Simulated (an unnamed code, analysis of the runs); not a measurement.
# Conductance against length: (SiH2)2 chain with thiolate ends, between Au (111) faces with adatoms, and longer members, part 2 of 5

How fast does the conductance fall as the molecule grows?

unnamed code; DFT PBE, plane waves, PAW; relaxation of a junction, electrodes held but for their tips (the session's first sound run).

So far. Step 2 (Relaxing the junction, 82 atoms, molecule oligosilane …): The largest force component on a free atom ends at 0.036 eV/Å, under the limit of 0.05. The apex atoms end 8.94 Å apart, and their nearest bridge atoms lie at 2.29 Å (Au–S) and 2.29 Å (Au–S).

### Step 3. The open system, 82 atoms, molecule oligosilane 2, thiolate ends, units 2

This step: DFT PBE, plane waves, PAW; transmission of a junction between electrodes (unnamed code).

The cell is now read as a scatterer between two semi-infinite leads, named by two sites one period apart. The scattering states in its self-consistent potential are matched to the leads' states at each energy. A mesh across the current samples the surface zone of the faces.

The input, input.yaml:

```yaml
crystal:
  lattice:
    - [8.8246926292, 0.0, 0.0]
    - [4.4123463146, 7.6424079975, 0.0]
    - [0.0, 0.0, 30.1092881732]
  atoms:
    - { symbol: Au, position: [0.722222222, 0.722222222, -9.0e-10] }
    - { symbol: Au, position: [0.722222222, 0.055555556, -9.0e-10] }
    - { symbol: Au, position: [0.722222222, 0.388888889, -9.0e-10] }
    - { symbol: Au, position: [0.055555556, 0.722222222, -9.0e-10] }
    - { symbol: Au, position: [0.055555556, 0.055555556, -9.0e-10] }
    - { symbol: Au, position: [0.055555556, 0.388888889, -9.0e-10] }
    - { symbol: Au, position: [0.388888889, 0.722222222, -9.0e-10] }
    - { symbol: Au, position: [0.388888889, 0.055555556, -9.0e-10] }
    - { symbol: Au, position: [0.388888889, 0.388888889, -9.0e-10] }
    - { symbol: Au, position: [0.833333333, 0.833333333, 0.0797686441] }
    - { symbol: Au, position: [0.833333333, 0.166666667, 0.0797686441] }
    - { symbol: Au, position: [0.833333333, 0.5, 0.0797686441] }
    - { symbol: Au, position: [0.166666667, 0.833333333, 0.0797686441] }
    - { symbol: Au, position: [0.166666667, 0.166666667, 0.0797686441] }
    - { symbol: Au, position: [0.166666667, 0.5, 0.0797686441] }
    - { symbol: Au, position: [0.5, 0.833333333, 0.0797686441] }
    - { symbol: Au, position: [0.5, 0.166666667, 0.0797686441] }
    - { symbol: Au, position: [0.5, 0.5, 0.0797686441] }
    - { symbol: Au, position: [0.944444444, 0.944444444, 0.1595372891] }
    - { symbol: Au, position: [0.944444444, 0.277777778, 0.1595372891] }
    - { symbol: Au, position: [0.944444444, 0.611111111, 0.1595372891] }
    - { symbol: Au, position: [0.277777778, 0.944444444, 0.1595372891] }
    - { symbol: Au, position: [0.277777778, 0.277777778, 0.1595372891] }
    - { symbol: Au, position: [0.277777778, 0.611111111, 0.1595372891] }
    - { symbol: Au, position: [0.611111111, 0.944444444, 0.1595372891] }
    - { symbol: Au, position: [0.611111111, 0.277777778, 0.1595372891] }
    - { symbol: Au, position: [0.611111111, 0.611111111, 0.1595372891] }
    - { symbol: Au, position: [0.055555556, 0.055555556, 0.2393059341] }
    - { symbol: Au, position: [0.055555556, 0.388888889, 0.2393059341] }
    - { symbol: Au, position: [0.055555556, 0.722222222, 0.2393059341] }
    - { symbol: Au, position: [0.388888889, 0.055555556, 0.2393059341] }
    - { symbol: Au, position: [0.388888889, 0.388888889, 0.2393059341] }
    - { symbol: Au, position: [0.388888889, 0.722222222, 0.2393059341] }
    - { symbol: Au, position: [0.722222222, 0.055555556, 0.2393059341] }
    - { symbol: Au, position: [0.722222222, 0.388888889, 0.2393059341] }
    - { symbol: Au, position: [0.722222222, 0.722222222, 0.2393059341] }
    - { symbol: Au, position: [0.4953268228, 0.5012058323, 0.3116085553] }
    - { symbol: S, position: [0.37623212, 0.498940995, 0.3789441296] }
    - { symbol: Si, position: [0.5610163459, 0.5000345149, 0.4249803579] }
    - { symbol: Si, position: [0.4389836541, 0.4999654851, 0.4952509954] }
    - { symbol: S, position: [0.62376788, 0.501059005, 0.5412872236] }
    - { symbol: H, position: [0.5790066191, 0.659237188, 0.4208185979] }
    - { symbol: H, position: [0.7384869215, 0.3412040639, 0.4208679478] }
    - { symbol: H, position: [0.2615130785, 0.6587959361, 0.4993634054] }
    - { symbol: H, position: [0.4209933809, 0.340762812, 0.4994127553] }
    - { symbol: Au, position: [0.5046731772, 0.4987941677, 0.6086227979] }
    - { symbol: Au, position: [0.277777778, 0.277777778, 0.6809254191] }
    - { symbol: Au, position: [0.277777778, 0.611111111, 0.6809254191] }
    - { symbol: Au, position: [0.277777778, 0.944444444, 0.6809254191] }
    - { symbol: Au, position: [0.611111111, 0.277777778, 0.6809254191] }
    - { symbol: Au, position: [0.611111111, 0.611111111, 0.6809254191] }
    - { symbol: Au, position: [0.611111111, 0.944444444, 0.6809254191] }
    - { symbol: Au, position: [0.944444444, 0.277777778, 0.6809254191] }
    - { symbol: Au, position: [0.944444444, 0.611111111, 0.6809254191] }
    - { symbol: Au, position: [0.944444444, 0.944444444, 0.6809254191] }
    - { symbol: Au, position: [0.388888889, 0.388888889, 0.7606940641] }
    - { symbol: Au, position: [0.388888889, 0.722222222, 0.7606940641] }
    - { symbol: Au, position: [0.388888889, 0.055555556, 0.7606940641] }
    - { symbol: Au, position: [0.722222222, 0.388888889, 0.7606940641] }
    - { symbol: Au, position: [0.722222222, 0.722222222, 0.7606940641] }
    - { symbol: Au, position: [0.722222222, 0.055555556, 0.7606940641] }
    - { symbol: Au, position: [0.055555556, 0.388888889, 0.7606940641] }
    - { symbol: Au, position: [0.055555556, 0.722222222, 0.7606940641] }
    - { symbol: Au, position: [0.055555556, 0.055555556, 0.7606940641] }
    - { symbol: Au, position: [0.5, 0.5, 0.8404627091] }
    - { symbol: Au, position: [0.5, 0.833333333, 0.8404627091] }
    - { symbol: Au, position: [0.5, 0.166666667, 0.8404627091] }
    - { symbol: Au, position: [0.833333333, 0.5, 0.8404627091] }
    - { symbol: Au, position: [0.833333333, 0.833333333, 0.8404627091] }
    - { symbol: Au, position: [0.833333333, 0.166666667, 0.8404627091] }
    - { symbol: Au, position: [0.166666667, 0.5, 0.8404627091] }
    - { symbol: Au, position: [0.166666667, 0.833333333, 0.8404627091] }
    - { symbol: Au, position: [0.166666667, 0.166666667, 0.8404627091] }
    - { symbol: Au, position: [0.611111111, 0.611111111, 0.9202313541] }
    - { symbol: Au, position: [0.611111111, 0.944444444, 0.9202313541] }
    - { symbol: Au, position: [0.611111111, 0.277777778, 0.9202313541] }
    - { symbol: Au, position: [0.944444444, 0.611111111, 0.9202313541] }
    - { symbol: Au, position: [0.944444444, 0.944444444, 0.9202313541] }
    - { symbol: Au, position: [0.944444444, 0.277777778, 0.9202313541] }
    - { symbol: Au, position: [0.277777778, 0.611111111, 0.9202313541] }
    - { symbol: Au, position: [0.277777778, 0.944444444, 0.9202313541] }
    - { symbol: Au, position: [0.277777778, 0.277777778, 0.9202313541] }
kpoints:
  mp_grid: { grid: [4, 4, 1] }
scf:
  occupations: { method: fermi_dirac, width: 0.1 }
hamiltonian:
  xc: pbe
output:
  transmission: { leads: [[73, 0]], e_range: [-0.7, 0.7], de: 0.035, kmesh: [4, 4] }
  dos: { projected: true, e_range: [-5, 4] }
  write_potential: true
  write_density: true
  volumetric_format: npy
```

Started as:

```bash
> dft run input.yaml --threads 16 --pin off --max-ram 61440MiB --backend cuda --events-out ev --progress --plain --runs-dir out --max-vram 78GiB
```

Numbers of over 12 decimals in the logs are rounded to 6 here.

Output:

```text
[...]
Crystal: 82 atoms, lattice volume = 2030.628 Å³
Basis set: ecut = 420 eV, 39707 PW (Γ)
Bands: 858, of which v1, the nominal top of the filled ones, is band 715 counted from 1 (714 counted from 0)
Symmetry: 2 space group operations
[...]
k-points: 10 of 16
[...]
SCF iter   1: F=—  HF=-976184.693196 eV  |F-HF|=—  |Δ(HF+E_count)|=         —  Δρ=4.42e-3  dr2=2.11e1  ethr=1.77e-3  ⟨swp⟩=6.0  Hψ=33234  notcnv=0  defer=174
[...]
SCF iter   9: F=-976184.148312 eV  HF=-976184.148312 eV  |F-HF|=2.75e-8  |Δ(HF+E_count)|=   3.91e-8  Δρ=1.10e-6  dr2=4.08e-8  ethr=6.99e-12  ⟨swp⟩=13.4  Hψ=40097  notcnv=0
SCF 1 converged in 9 iterations: F = -976184.148312 eV  dr2 = 4.08e-8
[...]
transmission: 47 of 470 steps passed
transmission: 98 of 470 steps passed
[...]
transmission: 470 of 470 steps passed
[...]
SCF converged after 9 iterations
[...]
--- Transmission ---
  basis      : 595 plane waves across, 47 finite elements along
  points     : 10, standing for a mesh of 4 x 4
  on the GPU : 10 of these points
  filling    : by the input's occupations and mesh, since the crystals that have channels conduct as metals do. If one of these is a semiconductor, that mesh has misplaced its level
  energies   : 41 from -0.700000 to 0.700000 eV about the Fermi level, 0.035000 eV apart; the leads are filled to 0.000000 eV, and channels, transmission and decay are at 0.000000 eV
  crystal 0  : Au9, at the sites [73, 0], period 2.4018 Å, over 19.21 Å; its Hamiltonian steps by up to 23.8 meV
    offset         : up to 0.0000 Å between an atom of the period and one for which it stands
    filled         : 4.9 meV over the level at which it is neutral
    channels       : 7.687500e0 a spin
    conductance    : 8.8246e14 S/m² at 300 K; may be off by some 0.0 % by where its bands' edges are placed, 11.5 % from the k-mesh, 0.0 % from the distance to neutral
  junction   : crystal 0 to crystal 0, -0.50 to 27.20 Å
    transmission   : 1.834431e-1 a spin
    conductance    : 2.0531e13 S/m² at 300 K (3.1363e13 on every other point, 2.0531e13 on every other energy)
    error estimate : 0.0 % from the energy spacing and 2.0 % from band edges of the leads and from resonances (wavevectors taken as independent; lower de), 105.8 % from the k-mesh, 25.0 % from the steps of its leads' Hamiltonians or their offsets (lay more layers), 1.5 % from the distance to neutral
    resistance     : 4.7574e-2 Ω µm² beyond half of each lead's own
```

Wall time 2.8 min (1 × NVIDIA GB200 with 16 threads of Arm Neoverse V2, shared host); peak memory 18 GiB.

The column dr2 measures how far the density is from self-consistency, as an energy; F and HF (Harris–Foulkes) agree once it is small.

Numbers from this step:

```
energy at zero smearing                                      : -976183.6496 eV
transmission at the Fermi level (a spin, zone mean)          : 0.1834
potential step in the lower lead                             : 23.8 meV
conductance of the junction                                  : 0.1787 G₀
conductance of the bulk lead, a 3×3 cell, mean over the mesh : 7.681 G₀
channels of the bulk lead, one spin, mean over the mesh      : 7.688
```

Table of transmission, one spin by energy, zero at the Fermi level:

| energy (eV) | transmission, one spin |
| --- | --- |
| -0.700 | 0.829 |
| -0.595 | 1.27 |
| -0.560 | 1.35 |
| -0.490 | 1.19 |
| -0.385 | 0.464 |
| -0.280 | 0.272 |
| -0.175 | 0.253 |
| -0.070 | 0.200 |
| 0.000 | 0.183 |
| 0.070 | 0.120 |
| 0.175 | 0.105 |
| 0.280 | 0.110 |
| 0.385 | 0.423 |
| 0.490 | 0.0765 |
| 0.595 | 0.0461 |
| 0.700 | 0.0400 |

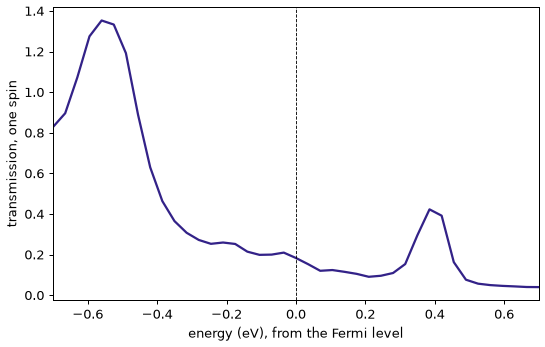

Transmission, one spin, plotted against energy.

Open channels of the lead, one spin against energy, zero at the Fermi level:

| energy (eV) | open channels of the lead, one spin |
| --- | --- |
| -0.700 | 5.81 |
| -0.630 | 5.81 |
| -0.525 | 5.81 |
| -0.455 | 5.81 |
| -0.385 | 6.56 |
| -0.280 | 7.69 |
| -0.210 | 7.69 |
| -0.140 | 7.69 |
| -0.035 | 7.69 |
| 0.000 | 7.69 |
| 0.035 | 7.69 |
| 0.140 | 7.69 |
| 0.210 | 7.31 |
| 0.280 | 7.31 |
| 0.385 | 7.31 |
| 0.455 | 7.31 |
| 0.525 | 7.31 |
| 0.630 | 7.31 |
| 0.700 | 7.31 |

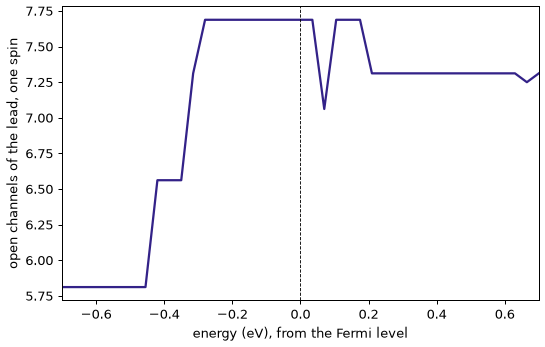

Open channels of the lead, one spin against energy.

The planar mean of the electrostatic potential energy, less the Fermi level oscillates, so the rows of the table below give means over windows of 2.5 Å about each position, cut where the curve ends. Its maxima inside the range that stand out by 2 % of the span (Å: eV): 1.1: 0.773, 3.5: 0.647, 6.0: 0.968, 10.5: 4.92, 13.9: 4.88, 17.1: 4.91, 21.6: 0.818, 24.1: 0.929, 26.5: 0.911, 28.9: 0.859. Its minima: 2.4: -16.2, 4.9: -16.1, 7.2: -16.0, 12.8: 2.85, 15.1: 2.78, 20.5: -16.0, 23.0: -16.1, 25.4: -16.1, 27.6: -16.0.

Table of planar mean of the electrostatic potential energy, less the Fermi level by z; means over each step:

| z (Å) | planar mean of the electrostatic potential energy, less the Fermi level (eV) |
| --- | --- |
| 0.0 | -7.53 |
| 2.5 | -7.50 |
| 5.0 | -7.55 |
| 7.5 | -6.79 |
| 10.0 | 3.83 |
| 12.5 | 3.80 |
| 15.0 | 3.86 |
| 17.5 | 3.91 |
| 20.0 | -6.32 |
| 22.5 | -7.65 |
| 25.0 | -7.60 |
| 27.5 | -7.55 |

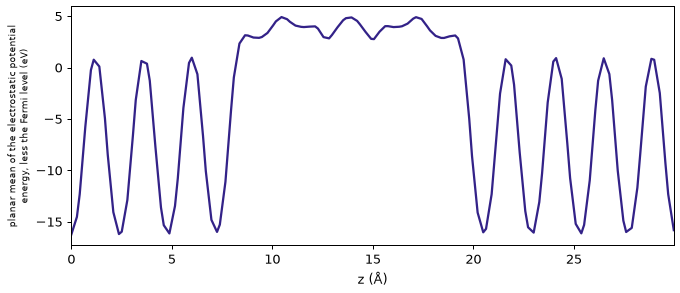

Planar mean of the electrostatic potential energy, less the Fermi level against z.

By hand: the program gives 2.0531 × 10^13 S/m² over the cell's cross-section of 67.44 Å² = 6.744 × 10^-19 m², so one cell conducts 1.385 × 10^-5 S. Divided by G0 = 2e²/h = 7.748 × 10^-5 S this is 0.179 G0, a resistance of 72.2 kΩ.

The conductance is 0.179 G₀. The value hangs on where a semilocal functional puts the molecule's levels, which is known only roughly. The lead's Hamiltonian steps by 23.8 meV, which the program lets pass, though it counts in the error estimate. The largest term of the program's error estimate is 106 %, from the k-mesh.

### Step 4. Landauer integrals, 82 atoms

This step: Landauer integrals over the computed T(E), interpolated linearly between its energies (analysis of the runs above).

Conductance and thermopower are moments of T(E) over the thermal window; sliding the window along E stands for a gate that leaves T(E) rigid.

Numbers from this step:

- conductance at 300 K, interpolated from T(E): 0.1771 G₀
- thermopower at 300 K: 22.04 μV/K
- Lorenz number over L0: 0.9270

T(E) held rigid; rough near sharp steps of T(E). The conductance at 300 K by shift of the leads' level:

| shift of the leads' level (eV) | conductance at 300 K (G₀) |
| --- | --- |
| -0.350 | 0.407 |
| -0.300 | 0.312 |
| -0.250 | 0.270 |
| -0.200 | 0.251 |
| -0.150 | 0.228 |
| -0.100 | 0.208 |
| -0.050 | 0.198 |
| 0.000 | 0.177 |
| 0.050 | 0.146 |
| 0.100 | 0.125 |
| 0.150 | 0.112 |
| 0.200 | 0.104 |
| 0.250 | 0.115 |
| 0.300 | 0.170 |
| 0.350 | 0.272 |

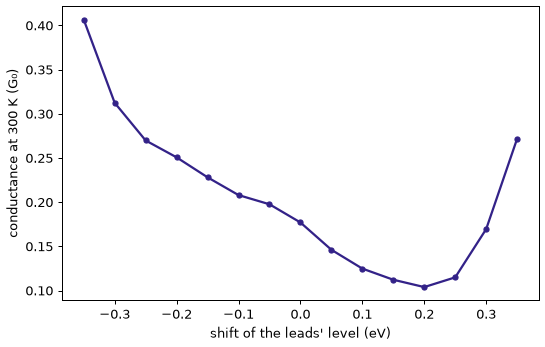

Conductance at 300 K against shift of the leads' level.

T(E) held rigid; rough near sharp steps of T(E). The thermopower at 300 K by shift of the leads' level:

| shift of the leads' level (eV) | thermopower at 300 K (μV/K) |
| --- | --- |
| -0.350 | 48.8 |
| -0.300 | 32.1 |
| -0.250 | 16.6 |
| -0.200 | 11.9 |
| -0.150 | 14.7 |
| -0.100 | 10.4 |
| -0.050 | 10.7 |
| 0.000 | 22.0 |
| 0.050 | 26.7 |
| 0.100 | 18.6 |
| 0.150 | 13.6 |
| 0.200 | -1.41 |
| 0.250 | -39.8 |
| 0.300 | -66.8 |
| 0.350 | -43.2 |

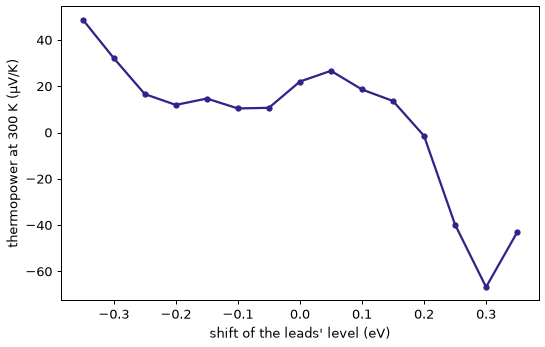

Thermopower at 300 K, plotted against shift of the leads' level.

The two levels move by half the bias each and T(E) is held rigid. Table of current from the zero-bias T(E) by bias:

| bias (V) | current from the zero-bias T(E) (μA) |
| --- | --- |
| 0.000 | 0 |
| 0.100 | 1.36 |
| 0.200 | 2.66 |
| 0.300 | 3.96 |
| 0.400 | 5.31 |
| 0.500 | 6.73 |
| 0.600 | 8.38 |
| 0.700 | 10.6 |
| 0.800 | 13.7 |

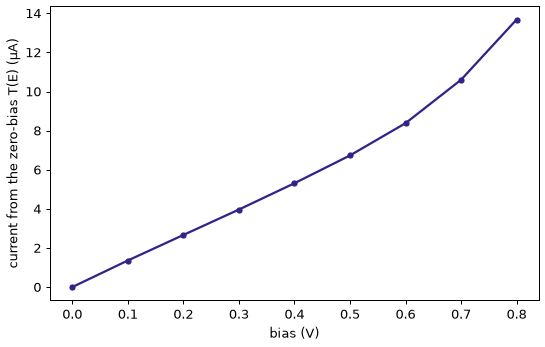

Current from the zero-bias T(E) against bias.

By hand, Mott's formula: S = −(π²k²T/3e) d ln T/dE, and π²k²T/3e = 7.33 μV/K × eV at 300 K. The computed T is 0.200 at -0.070 eV and 0.120 at +0.070 eV, so d ln T/dE ≈ -3.63 per eV and S ≈ 26.6 μV/K, against 22.0 from the integrals.

The thermopower is 22.0 μV/K. The Lorenz ratio is 0.93, where the Wiedemann-Franz law gives 1. These values rest on a semilocal level alignment and on the mesh across the current. Moving the level by up to 0.1 eV either way gives 10 to 27 μV/K.

(Part 2 of 5 ends here.)

[Logs are printed without paths, hosts, clocks, repeated set-up lines and the standing remarks that a program may print on its own settings, such as how far it seeks lower states.]

[Hosts, paths, dates, database ids (printed as entryN), source tags and the programs' standing remarks are cut or masked in the printed files.]
